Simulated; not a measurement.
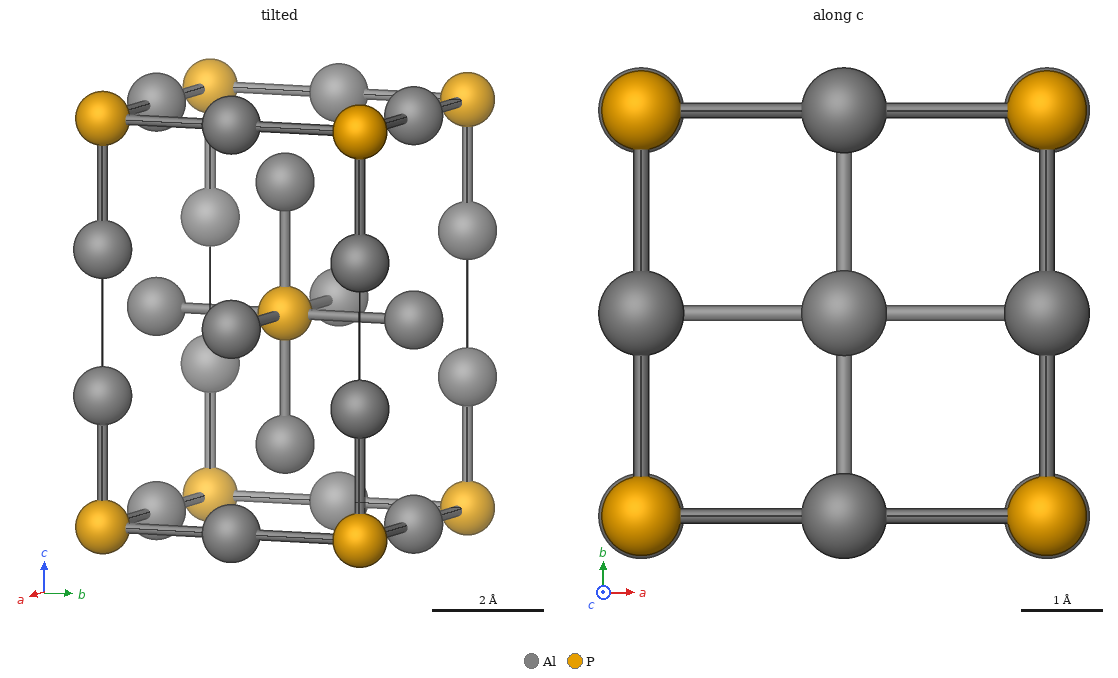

A ball-and-stick picture of a crystal structure, seen slightly off an axis and along the c axis. The frame is the conventional unit cell; atoms at its boundary are shown with their periodic copies. Cell: a = 5.03 Å, b = 5.03 Å, c = 7.43 Å, α = 90.00°, β = 90.00°, γ = 90.00°.

Provenance: a structure type filled with these elements by a generator (whether the compound takes this form wasn't checked). Earlier steps of the study may have refined or changed the cell and positions. An electronic-structure calculation with the program was run on it.

Question: Explain the picture.

Answer: It has the composition Al4P. The atoms follow space group I4/mmm (No. 139); the Bravais lattice is body-centred tetragonal. Cell content 8 Al, 2 P; Z = 2. P bonds to six Al in an octahedral arrangement at about 2.4 to 2.5 Å. Al takes two kinds of site: 4e with one P at about 2.4 Å; 4c with two P in a linear arrangement at about 2.5 Å. Some metal-metal contacts may not be counted. The contacts within bonding distance build Al4P layers parallel to (001).

Theory: DFT PBE, scalar-relativistic, plane waves, PAW. Numerical settings: a basis cut at 420 eV, k-points about 0.18 Å⁻¹ apart, Gaussian smearing of 0.1 eV, no spin polarisation.

Question: Metal or not?

Answer: No gap: in this calculation bands cross the Fermi level.

Question: What net charge does each kind of atom have (Bader)?

Answer: Al +0.45 to +0.75 e; P -2.39 e.

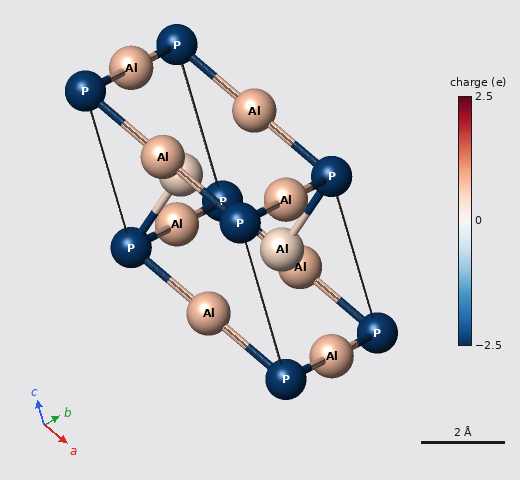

The atoms coloured by those charges. The run's cell of 5 atoms is drawn in a reduced setting, so axes and origin can differ from the first picture.

Question: Is this the optimised geometry for these settings?

Answer: Yes. The largest force is 0.01 eV/Å. The pressure is 0.0 GPa, close to zero.

The PBE single point behind this (5 atoms in its input) took 85 s on one thread of Arm Neoverse V2, with a peak memory of 0.46 GiB. Command: `dft run input.yaml --threads 1 --pin off --max-ram 2560MiB --backend cpu --events-out ev --progress --plain --runs-dir out`. The host was shared, and the program was a development build.
